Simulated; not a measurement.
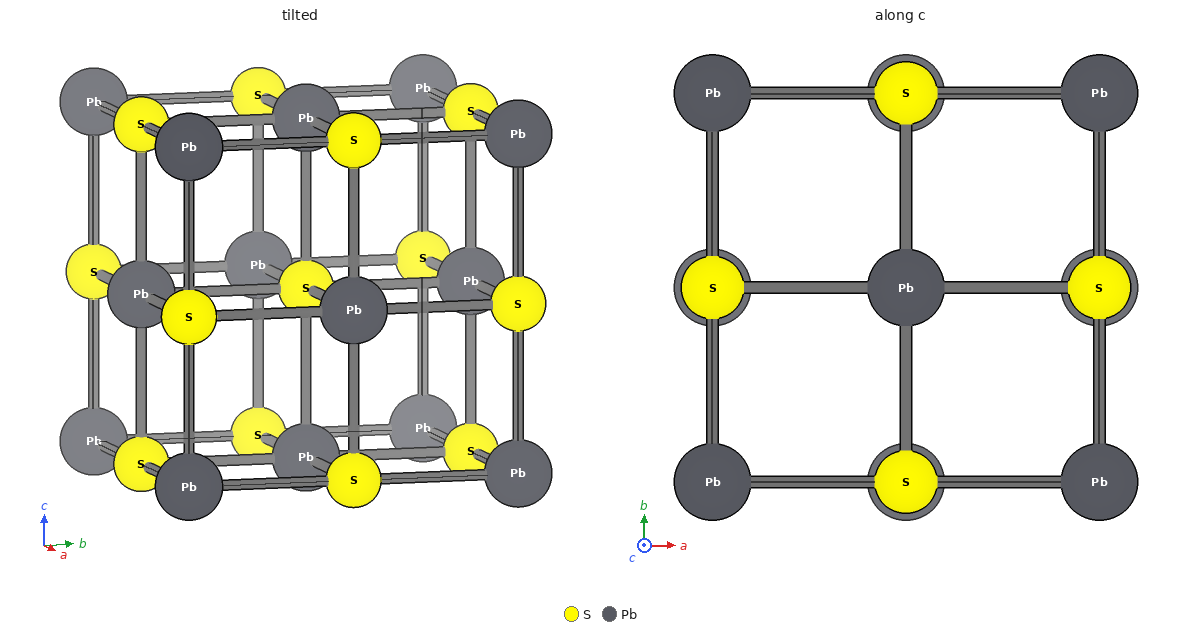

We look at a ball-and-stick model of the crystal slightly off an axis and along the c axis. The edges of the drawn cell (a repeat of the simulation cell) are marked.

PbS, a = 5.945 Å, b = 5.974 Å, c = 5.974 Å, α = 90.00°, β = 90.00°, γ = 90.00°. Strictly the space group is I4/mmm (No. 139, within 0.01 Å). It is a distorted form of a face-centred cubic structure, space group Fm-3m (No. 225) within 0.25 Å: rock salt (NaCl type). Provenance: a structure type filled with these elements by a generator (whether the compound takes this form wasn't checked). The cell was then strained or its atoms displaced on purpose. It was run through an electronic-structure code as a DFT input.

This one geometry was computed with an electronic-structure code (DFT, plane waves, PAW) at three levels of theory: r2SCAN, PBE and HSE06. It was relaxed with r2SCAN and then strained.

Q: How does the band gap change with the level of theory?

A: PBE: a gap of 0.42 eV, direct; r2SCAN: a gap of 0.67 eV, direct; HSE06: a gap of 0.86 eV, direct.

Q: Collect the results in a table.

A:
| level | cutoff (eV) | k-mesh of the run's cell | gap (eV) | pressure (GPa) |
| --- | --- | --- | --- | --- |
| r2SCAN | 500 | 8×8×8 | 0.67 | 0.3 |
| PBE | 420 | 8×8×8 | 0.42 | 1.2 |
| HSE06 | 420 | 6×6×6 | 0.86 | 0.1 |

Gaps are taken on the k-mesh, the band path or extra points of each run.

Wall time of the runs with 2 atoms in the input: PBE single point, 0.78 s; r2SCAN single point, 1.9 s; HSE06 single point, 32 s. They ran on 4 threads of Arm Neoverse V2. Launch command: `dft run input.yaml --threads 4 --pin off --max-ram 4608MiB --backend cpu --events-out ev --progress --plain --runs-dir out`. Each time covers all that its run computed. The hosts were shared with other jobs. The program was a development build.
